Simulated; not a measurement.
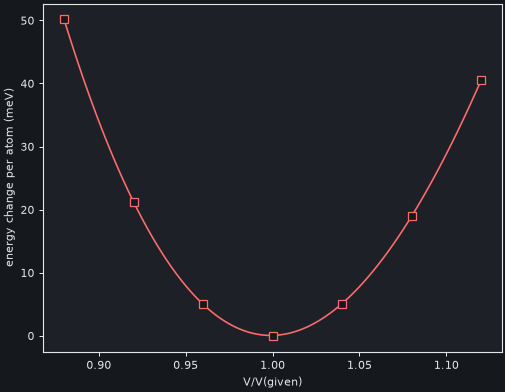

The figure shows the energy change per atom against V/V(given).

Computed with an electronic-structure code: plane-wave DFT, scalar-relativistic PAW made under PBE with cores redone for the functional, no dispersion; the given relaxed cell is scaled uniformly, energy at zero smearing counts from the unscaled cell, pressure at the given Fermi-Dirac smearing is positive in compression. Level: r2SCAN, no spin polarisation.

For which of these solids was it computed?
A. Re, Im-3m (No. 229), 14.8 Å³/atom
B. La, Im-3m (No. 229), 38.5 Å³/atom
C. Si, P6_3/mmc (No. 194), 13.7 Å³/atom

B, La: energy change per atom from 0.00 meV to 50.14 meV, V0 38.42 Å³/atom, B0 26 GPa. The others give: Re, energy change per atom from 0 meV to 321 meV, V0 14.84 Å³/atom, B0 379 GPa; Si, energy change per atom from 0.00 meV to 76.02 meV, V0 13.75 Å³/atom, B0 92.6 GPa.

Cost: 21 timed runs behind this (r2SCAN equation of state) took 4.8 to 12 s of wall time each (median 6.9 s), on one thread of Intel Xeon Platinum 8259CL (Skylake/Cascade Lake). The hosts were shared, and the program was a development build.
